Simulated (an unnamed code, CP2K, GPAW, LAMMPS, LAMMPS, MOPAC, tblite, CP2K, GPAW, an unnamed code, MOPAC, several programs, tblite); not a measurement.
**What cheap methods get right for ZnCdSe2**

Aim: run ZnCdSe2 through methods of unlike cost and see what each gets.

Method: no spin polarisation, static lattice; gaps from single points on the cell relaxed beforehand with r²SCAN, in LAMMPS, MOPAC, tblite, CP2K, GPAW, the unnamed code (versions at each run).

1 further run of the same task is left out (set aside as unsound or not needed).

## Step 1: Starting point

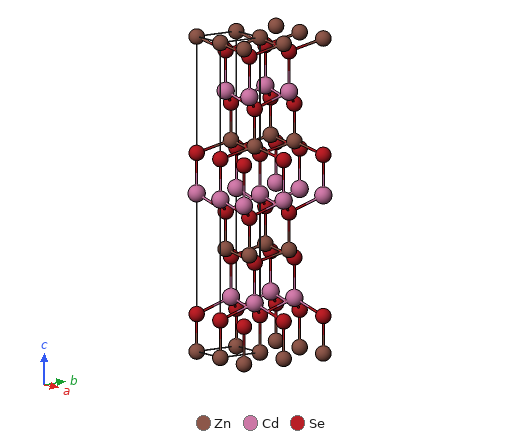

Start, viewed slightly off an axis; zinc brown, cadmium pink, selenium red. 2×2×1 cells are drawn. Atoms on the faces are drawn again on the opposite ones. The cell drawn here is the conventional one.

Coordinates:

```cif
data_structure
_symmetry_space_group_name_H-M 'R3m:H'
_symmetry_Int_Tables_number 160
_cell_length_a 4.1589
_cell_length_b 4.1589
_cell_length_c 20.5895
_cell_angle_alpha 90.000
_cell_angle_beta 90.000
_cell_angle_gamma 120.000
_cell_volume 308.41
loop_
_atom_site_label
_atom_site_type_symbol
_atom_site_symmetry_multiplicity
_atom_site_Wyckoff_symbol
_atom_site_fract_x
_atom_site_fract_y
_atom_site_fract_z
_atom_site_occupancy
Zn1 Zn 3 a 0.66667 0.33333 0.33293 1
Cd1 Cd 3 a 0.33333 0.66667 0.16850 1
Se1 Se 3 a 0.33333 0.66667 0.29692 1
Se2 Se 3 a 0.00000 0.00000 0.11833 1
```

The structure type (ordered alloy on zincblende lattice) is imposed and need not be the compound's stable one.

## Step 2: PM6 (semi-empirical, MOPAC 23.2.5)

The gap of PM6 and PM7 is a difference of Hartree-Fock-like orbital energies, with no screening; it often comes out too large, and it hangs on the parameters.

Input file run.mop:

```
PM6 1SCF GRADIENTS AUX(PRECISION=6) THREADS=1
crystal as a cluster of 3x3x1 conventional cells

Zn 4.158877 1 2.401129 1 -6.854813 1
Cd 2.079438 1 1.200564 1 -3.469248 1
Se 2.079438 1 1.200564 1 -6.113366 1
Se 2.079438 1 1.200564 1 -16.162659 1
Zn 2.079438 1 6.002821 1 -6.854813 1
Cd -0.000000 1 4.802257 1 -3.469248 1
Se -0.000000 1 4.802257 1 -6.113366 1
Se -0.000000 1 4.802257 1 -16.162659 1
Zn 2.079438 1 3.601693 1 -20.581166 1
Cd -0.000000 1 2.401129 1 -17.195600 1
Se -0.000000 1 2.401129 1 -19.839718 1
Se -0.000000 1 2.401129 1 -9.299483 1
Zn 2.079438 1 1.200564 1 -13.717990 1
Cd 0.000000 1 -0.000000 1 -10.332424 1
Se 0.000000 1 -0.000000 1 -12.976542 1
Se 0.000000 1 -0.000000 1 -2.436307 1
Zn -0.000000 1 9.604514 1 -6.854813 1
Cd -2.079438 1 8.403950 1 -3.469248 1
Se -2.079438 1 8.403950 1 -6.113366 1
Se -2.079438 1 8.403950 1 -16.162659 1
Zn -0.000000 1 7.203386 1 -20.581166 1
Cd -2.079438 1 6.002821 1 -17.195600 1
Se -2.079438 1 6.002821 1 -19.839718 1
Se -2.079438 1 6.002821 1 -9.299483 1
Zn -0.000000 1 4.802257 1 -13.717990 1
Cd -2.079438 1 3.601693 1 -10.332424 1
Se -2.079438 1 3.601693 1 -12.976542 1
Se -2.079438 1 3.601693 1 -2.436307 1
Zn 4.158877 1 -0.000000 1 -20.581166 1
Cd -4.158877 1 9.604514 1 -17.195600 1
Se -4.158877 1 9.604514 1 -19.839718 1
Se -4.158877 1 9.604514 1 -9.299483 1
Zn -2.079438 1 8.403950 1 -13.717990 1
Cd -4.158877 1 7.203386 1 -10.332424 1
Se -4.158877 1 7.203386 1 -12.976542 1
Se -4.158877 1 7.203386 1 -2.436307 1
Zn 8.317753 1 2.401129 1 -6.854813 1
Cd 6.238315 1 1.200564 1 -3.469248 1
Se 6.238315 1 1.200564 1 -6.113366 1
Se 6.238315 1 1.200564 1 -16.162659 1
Zn 6.238315 1 6.002821 1 -6.854813 1
Cd 4.158877 1 4.802257 1 -3.469248 1
Se 4.158877 1 4.802257 1 -6.113366 1
Se 4.158877 1 4.802257 1 -16.162659 1
Zn 6.238315 1 3.601693 1 -20.581166 1
Cd 4.158877 1 2.401129 1 -17.195600 1
Se 4.158877 1 2.401129 1 -19.839718 1
Se 4.158877 1 2.401129 1 -9.299483 1
Zn 6.238315 1 1.200564 1 -13.717990 1
Cd 4.158877 1 -0.000000 1 -10.332424 1
Se 4.158877 1 -0.000000 1 -12.976542 1
Se 4.158877 1 -0.000000 1 -2.436307 1
Zn 4.158877 1 9.604514 1 -6.854813 1
Cd 2.079438 1 8.403950 1 -3.469248 1
Se 2.079438 1 8.403950 1 -6.113366 1
Se 2.079438 1 8.403950 1 -16.162659 1
Zn 4.158877 1 7.203386 1 -20.581166 1
Cd 2.079438 1 6.002821 1 -17.195600 1
Se 2.079438 1 6.002821 1 -19.839718 1
Se 2.079438 1 6.002821 1 -9.299483 1
Zn 4.158877 1 4.802257 1 -13.717990 1
Cd 2.079438 1 3.601693 1 -10.332424 1
Se 2.079438 1 3.601693 1 -12.976542 1
Se 2.079438 1 3.601693 1 -2.436307 1
Zn 8.317753 1 -0.000000 1 -20.581166 1
Cd 0.000000 1 9.604514 1 -17.195600 1
Se 0.000000 1 9.604514 1 -19.839718 1
Se -0.000000 1 9.604514 1 -9.299483 1
Zn 2.079438 1 8.403950 1 -13.717990 1
Cd -0.000000 1 7.203386 1 -10.332424 1
Se 0.000000 1 7.203386 1 -12.976542 1
Se -0.000000 1 7.203386 1 -2.436307 1
Zn -0.000000 1 2.401129 1 -6.854813 1
Cd 10.397192 1 1.200564 1 -3.469248 1
Se 10.397192 1 1.200564 1 -6.113366 1
Se 10.397192 1 1.200564 1 -16.162659 1
Zn -2.079438 1 6.002821 1 -6.854813 1
Cd 8.317753 1 4.802257 1 -3.469248 1
Se 8.317753 1 4.802257 1 -6.113366 1
Se 8.317753 1 4.802257 1 -16.162659 1
Zn 10.397192 1 3.601693 1 -20.581166 1
Cd 8.317753 1 2.401129 1 -17.195600 1
Se 8.317753 1 2.401129 1 -19.839718 1
Se 8.317753 1 2.401129 1 -9.299483 1
Zn 10.397192 1 1.200564 1 -13.717990 1
Cd 8.317753 1 -0.000000 1 -10.332424 1
Se 8.317753 1 -0.000000 1 -12.976542 1
Se 8.317753 1 -0.000000 1 -2.436307 1
Zn -4.158877 1 9.604514 1 -6.854813 1
Cd 6.238315 1 8.403950 1 -3.469248 1
Se 6.238315 1 8.403950 1 -6.113366 1
Se 6.238315 1 8.403950 1 -16.162659 1
Zn 8.317753 1 7.203386 1 -20.581166 1
Cd 6.238315 1 6.002821 1 -17.195600 1
Se 6.238315 1 6.002821 1 -19.839718 1
Se 6.238315 1 6.002821 1 -9.299483 1
Zn 8.317753 1 4.802257 1 -13.717990 1
Cd 6.238315 1 3.601693 1 -10.332424 1
Se 6.238315 1 3.601693 1 -12.976542 1
Se 6.238315 1 3.601693 1 -2.436307 1
Zn 12.476630 1 -0.000000 1 -20.581166 1
Cd 4.158877 1 9.604514 1 -17.195600 1
Se 4.158877 1 9.604514 1 -19.839718 1
Se 4.158877 1 9.604514 1 -9.299483 1
Zn 6.238315 1 8.403950 1 -13.717990 1
Cd 4.158877 1 7.203386 1 -10.332424 1
Se 4.158877 1 7.203386 1 -12.976542 1
Se 4.158877 1 7.203386 1 -2.436307 1
Tv -6.238315 1 10.805079 1 -0.000000 1
Tv 12.476630 1 0.000000 1 0.000000 1
Tv 0.000000 1 -0.000000 1 -20.589528 1
```

Run with:

```
> mopac run.mop
```

The program printed, shortened:

```text
[...]
           Empirical Formula: Zn27 Cd27 Se54  =   108 atoms
[...]
     SCF FIELD WAS ACHIEVED
[...]
                                                       MOPAC v23.2.5 Linux
          FINAL HEAT OF FORMATION =      -2622.90122 KCAL/MOL =  -10974.21871 KJ/MOL
          H.o.F. per unit cell    =        -97.14449 KCAL, for 27 unit cells, unit cell = Zn1 Cd1 Se2
          GRADIENT NORM           =        558.28086          =       53.72060 PER ATOM
          IONIZATION POTENTIAL    =          8.938122 EV
          HOMO LUMO ENERGIES (EV) =         -8.938 -6.590
          NO. OF FILLED LEVELS    =        216
          MOLECULAR WEIGHT        =       9064.1700         POINT GROUP:  C1
          VOLUME OF UNIT CELL     =       2775.694 CUBIC ANGSTROMS
          DENSITY                 =          5.423 GRAMS/CC
                              A   =         12.477 ANGSTROMS
                              B   =         12.477 ANGSTROMS
                              C   =         20.590 ANGSTROMS
[...]
                             CARTESIAN COORDINATES
   1   Zn        4.158877000     2.401129000    -6.854813000
   2   Cd        2.079438000     1.200564000    -3.469248000
   3   Se        2.079438000     1.200564000    -6.113366000
   4   Se        2.079438000     1.200564000   -16.162659000
   5   Zn        2.079438000     6.002821000    -6.854813000
   6   Cd       -0.000000000     4.802257000    -3.469248000
   7   Se       -0.000000000     4.802257000    -6.113366000
   8   Se       -0.000000000     4.802257000   -16.162659000
   9   Zn        2.079438000     3.601693000   -20.581166000
  10   Cd       -0.000000000     2.401129000   -17.195600000
  11   Se       -0.000000000     2.401129000   -19.839718000
  12   Se       -0.000000000     2.401129000    -9.299483000
  13   Zn        2.079438000     1.200564000   -13.717990000
[...]
 * JOB ENDED NORMALLY *
[...]
```

Run time: 4.5 s. Hardware: 1 thread of Arm Neoverse V2, shared host; peak memory 0.037 GiB.

Gap 2.35 eV. The 108 atoms of the cluster fold only a few k-points onto the zone centre, so gap and energy may not be converged in the cluster's size.

## Step 3: PM7 (semi-empirical, MOPAC 23.2.5)

Input file run.mop:

```
PM7 1SCF GRADIENTS AUX(PRECISION=6) THREADS=1
crystal as a cluster of 3x3x1 conventional cells

Zn 4.158877 1 2.401129 1 -6.854813 1
Cd 2.079438 1 1.200564 1 -3.469248 1
Se 2.079438 1 1.200564 1 -6.113366 1
Se 2.079438 1 1.200564 1 -16.162659 1
Zn 2.079438 1 6.002821 1 -6.854813 1
Cd -0.000000 1 4.802257 1 -3.469248 1
Se -0.000000 1 4.802257 1 -6.113366 1
Se -0.000000 1 4.802257 1 -16.162659 1
Zn 2.079438 1 3.601693 1 -20.581166 1
Cd -0.000000 1 2.401129 1 -17.195600 1
Se -0.000000 1 2.401129 1 -19.839718 1
Se -0.000000 1 2.401129 1 -9.299483 1
Zn 2.079438 1 1.200564 1 -13.717990 1
Cd 0.000000 1 -0.000000 1 -10.332424 1
Se 0.000000 1 -0.000000 1 -12.976542 1
Se 0.000000 1 -0.000000 1 -2.436307 1
Zn -0.000000 1 9.604514 1 -6.854813 1
Cd -2.079438 1 8.403950 1 -3.469248 1
Se -2.079438 1 8.403950 1 -6.113366 1
Se -2.079438 1 8.403950 1 -16.162659 1
Zn -0.000000 1 7.203386 1 -20.581166 1
Cd -2.079438 1 6.002821 1 -17.195600 1
Se -2.079438 1 6.002821 1 -19.839718 1
Se -2.079438 1 6.002821 1 -9.299483 1
Zn -0.000000 1 4.802257 1 -13.717990 1
Cd -2.079438 1 3.601693 1 -10.332424 1
Se -2.079438 1 3.601693 1 -12.976542 1
Se -2.079438 1 3.601693 1 -2.436307 1
Zn 4.158877 1 -0.000000 1 -20.581166 1
Cd -4.158877 1 9.604514 1 -17.195600 1
Se -4.158877 1 9.604514 1 -19.839718 1
Se -4.158877 1 9.604514 1 -9.299483 1
Zn -2.079438 1 8.403950 1 -13.717990 1
Cd -4.158877 1 7.203386 1 -10.332424 1
Se -4.158877 1 7.203386 1 -12.976542 1
Se -4.158877 1 7.203386 1 -2.436307 1
Zn 8.317753 1 2.401129 1 -6.854813 1
Cd 6.238315 1 1.200564 1 -3.469248 1
Se 6.238315 1 1.200564 1 -6.113366 1
Se 6.238315 1 1.200564 1 -16.162659 1
Zn 6.238315 1 6.002821 1 -6.854813 1
Cd 4.158877 1 4.802257 1 -3.469248 1
Se 4.158877 1 4.802257 1 -6.113366 1
Se 4.158877 1 4.802257 1 -16.162659 1
Zn 6.238315 1 3.601693 1 -20.581166 1
Cd 4.158877 1 2.401129 1 -17.195600 1
Se 4.158877 1 2.401129 1 -19.839718 1
Se 4.158877 1 2.401129 1 -9.299483 1
Zn 6.238315 1 1.200564 1 -13.717990 1
Cd 4.158877 1 -0.000000 1 -10.332424 1
Se 4.158877 1 -0.000000 1 -12.976542 1
Se 4.158877 1 -0.000000 1 -2.436307 1
Zn 4.158877 1 9.604514 1 -6.854813 1
Cd 2.079438 1 8.403950 1 -3.469248 1
Se 2.079438 1 8.403950 1 -6.113366 1
Se 2.079438 1 8.403950 1 -16.162659 1
Zn 4.158877 1 7.203386 1 -20.581166 1
Cd 2.079438 1 6.002821 1 -17.195600 1
Se 2.079438 1 6.002821 1 -19.839718 1
Se 2.079438 1 6.002821 1 -9.299483 1
Zn 4.158877 1 4.802257 1 -13.717990 1
Cd 2.079438 1 3.601693 1 -10.332424 1
Se 2.079438 1 3.601693 1 -12.976542 1
Se 2.079438 1 3.601693 1 -2.436307 1
Zn 8.317753 1 -0.000000 1 -20.581166 1
Cd 0.000000 1 9.604514 1 -17.195600 1
Se 0.000000 1 9.604514 1 -19.839718 1
Se -0.000000 1 9.604514 1 -9.299483 1
Zn 2.079438 1 8.403950 1 -13.717990 1
Cd -0.000000 1 7.203386 1 -10.332424 1
Se 0.000000 1 7.203386 1 -12.976542 1
Se -0.000000 1 7.203386 1 -2.436307 1
Zn -0.000000 1 2.401129 1 -6.854813 1
Cd 10.397192 1 1.200564 1 -3.469248 1
Se 10.397192 1 1.200564 1 -6.113366 1
Se 10.397192 1 1.200564 1 -16.162659 1
Zn -2.079438 1 6.002821 1 -6.854813 1
Cd 8.317753 1 4.802257 1 -3.469248 1
Se 8.317753 1 4.802257 1 -6.113366 1
Se 8.317753 1 4.802257 1 -16.162659 1
Zn 10.397192 1 3.601693 1 -20.581166 1
Cd 8.317753 1 2.401129 1 -17.195600 1
Se 8.317753 1 2.401129 1 -19.839718 1
Se 8.317753 1 2.401129 1 -9.299483 1
Zn 10.397192 1 1.200564 1 -13.717990 1
Cd 8.317753 1 -0.000000 1 -10.332424 1
Se 8.317753 1 -0.000000 1 -12.976542 1
Se 8.317753 1 -0.000000 1 -2.436307 1
Zn -4.158877 1 9.604514 1 -6.854813 1
Cd 6.238315 1 8.403950 1 -3.469248 1
Se 6.238315 1 8.403950 1 -6.113366 1
Se 6.238315 1 8.403950 1 -16.162659 1
Zn 8.317753 1 7.203386 1 -20.581166 1
Cd 6.238315 1 6.002821 1 -17.195600 1
Se 6.238315 1 6.002821 1 -19.839718 1
Se 6.238315 1 6.002821 1 -9.299483 1
Zn 8.317753 1 4.802257 1 -13.717990 1
Cd 6.238315 1 3.601693 1 -10.332424 1
Se 6.238315 1 3.601693 1 -12.976542 1
Se 6.238315 1 3.601693 1 -2.436307 1
Zn 12.476630 1 -0.000000 1 -20.581166 1
Cd 4.158877 1 9.604514 1 -17.195600 1
Se 4.158877 1 9.604514 1 -19.839718 1
Se 4.158877 1 9.604514 1 -9.299483 1
Zn 6.238315 1 8.403950 1 -13.717990 1
Cd 4.158877 1 7.203386 1 -10.332424 1
Se 4.158877 1 7.203386 1 -12.976542 1
Se 4.158877 1 7.203386 1 -2.436307 1
Tv -6.238315 1 10.805079 1 -0.000000 1
Tv 12.476630 1 0.000000 1 0.000000 1
Tv 0.000000 1 -0.000000 1 -20.589528 1
```

Run with:

```
> mopac run.mop
```

The program printed, shortened:

```text
[...]
           Empirical Formula: Zn27 Cd27 Se54  =   108 atoms
[...]
     SCF FIELD WAS ACHIEVED
[...]
                                                       MOPAC v23.2.5 Linux
          FINAL HEAT OF FORMATION =      -2770.34133 KCAL/MOL =  -11591.10812 KJ/MOL
          H.o.F. per unit cell    =       -102.60523 KCAL, for 27 unit cells, unit cell = Zn1 Cd1 Se2
          GRADIENT NORM           =        491.61702          =       47.30587 PER ATOM
          IONIZATION POTENTIAL    =          8.601603 EV
          HOMO LUMO ENERGIES (EV) =         -8.602 -6.171
          NO. OF FILLED LEVELS    =        216
          MOLECULAR WEIGHT        =       9064.1700         POINT GROUP:  C1
          VOLUME OF UNIT CELL     =       2775.694 CUBIC ANGSTROMS
          DENSITY                 =          5.423 GRAMS/CC
                              A   =         12.477 ANGSTROMS
                              B   =         12.477 ANGSTROMS
                              C   =         20.590 ANGSTROMS
[...]
 * JOB ENDED NORMALLY *
[...]
```

Run time: 14 s. Hardware: 1 thread of Arm Neoverse V2, shared host; peak memory 0.037 GiB.

Gap 2.43 eV. The 108 atoms of the cluster fold only a few k-points onto the zone centre, so gap and energy may not be converged in the cluster's size.

Further single points at scaled volumes (the reference cell, shape and fractional coordinates held; logs not shown):

```
volume (Å³/atom)  energy (meV/atom, from the lowest)
           22.62                               259.8
           24.16                                94.1
           25.70                                15.5
           27.24                                 0.0
           28.78                                30.2
```

A third-order Birch-Murnaghan fit gives V₀ = 26.92 Å³ an atom and B₀ = 88 GPa, with shape and fractional coordinates held.

## Step 4: GFN1-xTB (tight binding, tblite 0.8.0)

Input file run.py:

```python
import json
from ase import Atoms
from ase.build import make_supercell
from ase.units import Bohr, GPa, Hartree
from tblite.interface import Calculator

atoms = Atoms(['Zn', 'Cd', 'Se', 'Se'],
              cell=[[2.079438, 1.200564, 6.863176], [-2.079438, 1.200564, 6.863176], [0.0, -2.401129, 6.863176]],
              scaled_positions=[[1.000406, 0.000406, 0.000406], [0.498171, 0.498171, 0.498171], [0.36975, 0.36975, 0.36975], [0.881673, 0.881673, 0.881673]],
              pbc=True)
cluster = make_supercell(atoms, [[0, 3, -3], [3, -3, 0], [-1, -1, -1]])
calc = Calculator('GFN1-xTB', cluster.numbers, cluster.positions / Bohr, lattice=cluster.cell[:] / Bohr, periodic=cluster.pbc)
calc.set('temperature', 0.02 / Hartree)
calc.set('max-iter', 150)
res = calc.singlepoint()
levels = res.get('orbital-energies') * Hartree
nv = round(res.get('orbital-occupations').sum() / 2)
cells = len(cluster) // len(atoms)
out = {'energy_per_cell': res.get('energy') * Hartree / cells, 'homo': levels[nv - 1], 'lumo': levels[nv],
       'stress': (-res.get('virial') * Hartree / cluster.get_volume() / GPa).tolist(), 'charges': res.get('charges')[:len(atoms)].tolist(), 'electrons': 2 * nv / cells}
json.dump(out, open('results.json', 'w'))
for key, value in out.items():
    print(key, value)
```

Run with:

```
> python run.py
```

The program printed:

```text
------------------------------------------------------------
  cycle        total energy    energy error   density error
------------------------------------------------------------
      1     -228.4446587117  -2.2783306E+02   5.5192957E-01
      2     -227.6123943189   8.3226439E-01   3.2175112E-01
      3     -226.0404691297   1.5719252E+00   3.3919433E-01
      4     -230.3453528490  -4.3048837E+00   3.1150601E-02
      5     -230.3588405646  -1.3487716E-02   1.5523700E-02
      6     -230.2096594289   1.4918114E-01   3.0957999E-02
      7     -230.3071318415  -9.7472413E-02   1.9767763E-02
      8     -230.2073056392   9.9826202E-02   3.0941608E-02
      9     -230.3588281174  -1.5152248E-01   6.8612533E-03
     10     -230.3596021593  -7.7404190E-04   6.2160385E-03
     11     -230.3634360164  -3.8338571E-03   1.8671350E-03
     12     -230.3633791251   5.6891355E-05   1.6516935E-03
     13     -230.3636785660  -2.9944097E-04   7.8955066E-04
     14     -230.3637631234  -8.4557342E-05   3.6931045E-04
     15     -230.3637852185  -2.2095178E-05   7.4046900E-05
     16     -230.3637859638  -7.4523172E-07   1.8389611E-05
------------------------------------------------------------

energy_per_cell -232.1673298479642
homo -9.79022347250845
lumo -9.790223152587158
stress [[3.5370561782031835, -3.064791842112085e-07, -7.85540569372889e-08], [-3.064791843517575e-07, 3.5370491145950136, -1.1991837553136357e-06], [-7.855405683624992e-08, -1.1991837552200822e-06, 2.81131917223352]]
charges [0.173558373259031, 0.10658717650590299, -0.1445094974443107, -0.13560697341398814]
electrons 16.0
```

No gap; pressure 3.3 GPa. The 108 atoms of the cluster fold only a few k-points onto the zone centre, so gap and energy may not be converged in the cluster's size.

Further single points at scaled volumes (the reference cell, shape and fractional coordinates held; logs not shown):

```
volume (Å³/atom)  energy (meV/atom, from the lowest)
           22.62                               159.0
           24.16                                66.6
           25.70                                17.5
           27.24                                 0.0
           28.78                                 5.9
```

A third-order Birch-Murnaghan fit gives V₀ = 27.56 Å³ an atom and B₀ = 40 GPa, with shape and fractional coordinates held.

## Step 5: GFN2-xTB (tight binding, tblite 0.8.0)

Input file run.py:

```python
import json
from ase import Atoms
from ase.build import make_supercell
from ase.units import Bohr, GPa, Hartree
from tblite.interface import Calculator

atoms = Atoms(['Zn', 'Cd', 'Se', 'Se'],
              cell=[[2.079438, 1.200564, 6.863176], [-2.079438, 1.200564, 6.863176], [0.0, -2.401129, 6.863176]],
              scaled_positions=[[1.000406, 0.000406, 0.000406], [0.498171, 0.498171, 0.498171], [0.36975, 0.36975, 0.36975], [0.881673, 0.881673, 0.881673]],
              pbc=True)
cluster = make_supercell(atoms, [[0, 3, -3], [3, -3, 0], [-1, -1, -1]])
calc = Calculator('GFN2-xTB', cluster.numbers, cluster.positions / Bohr, lattice=cluster.cell[:] / Bohr, periodic=cluster.pbc)
calc.set('temperature', 0.02 / Hartree)
calc.set('max-iter', 150)
res = calc.singlepoint()
levels = res.get('orbital-energies') * Hartree
nv = round(res.get('orbital-occupations').sum() / 2)
cells = len(cluster) // len(atoms)
out = {'energy_per_cell': res.get('energy') * Hartree / cells, 'homo': levels[nv - 1], 'lumo': levels[nv],
       'stress': (-res.get('virial') * Hartree / cluster.get_volume() / GPa).tolist(), 'charges': res.get('charges')[:len(atoms)].tolist(), 'electrons': 2 * nv / cells}
json.dump(out, open('results.json', 'w'))
for key, value in out.items():
    print(key, value)
```

Run with:

```
> python run.py
```

The program printed:

```text
------------------------------------------------------------
  cycle        total energy    energy error   density error
------------------------------------------------------------
      1     -183.9337540440  -1.8433580E+02   6.4963339E-01
      2     -189.2938236207  -5.3600696E+00   7.0716438E-01
      3     -207.2821428220  -1.7988319E+01   3.2807371E-01
      4     -207.0251960555   2.5694677E-01   2.4777862E-01
      5     -208.6258621719  -1.6006661E+00   4.0206823E-02
      6     -208.5883342240   3.7527948E-02   4.7327661E-02
      7     -208.6272297879  -3.8895564E-02   1.4684219E-02
      8     -208.6064584942   2.0771294E-02   1.8994605E-02
      9     -208.6097558502  -3.2973560E-03   1.5583706E-02
     10     -208.6227089415  -1.2953091E-02   7.2236095E-03
     11     -208.6310611299  -8.3521884E-03   2.2214829E-03
     12     -208.6316134550  -5.5232506E-04   1.1744211E-03
     13     -208.6315835262   2.9928810E-05   5.2066647E-04
     14     -208.6316216390  -3.8112861E-05   1.1480785E-04
     15     -208.6316234893  -1.8502809E-06   5.3776474E-05
     16     -208.6316238837  -3.9438427E-07   1.8081985E-05
------------------------------------------------------------

energy_per_cell -210.265024236649
homo -10.466415722234792
lumo -7.592278312304866
stress [[3.4550534192035993, -1.1638047604394332e-05, -1.3351429297013796e-06], [-1.1638047604263606e-05, 3.45501085318062, -4.0962028571558774e-07], [-1.3351429297145728e-06, -4.096202857152698e-07, 2.1618339181231616]]
charges [0.2680704325805101, 0.2565429524551971, -0.2237814039570877, -0.3008300283403169]
electrons 16.0
```

Gap 2.87 eV; pressure 3.0 GPa. The 108 atoms of the cluster fold only a few k-points onto the zone centre, so gap and energy may not be converged in the cluster's size.

Further single points at scaled volumes (the reference cell, shape and fractional coordinates held; logs not shown):

```csv
volume (Å³/atom),"energy (meV/atom, from the lowest)"
22.62,136.0
24.16,61.1
25.70,19.0
27.24,0.6
28.78,0.0
```

A third-order Birch-Murnaghan fit gives V₀ = 28.06 Å³ an atom and B₀ = 28 GPa, with shape and fractional coordinates held.

(Part 1 of 2 ends here.)
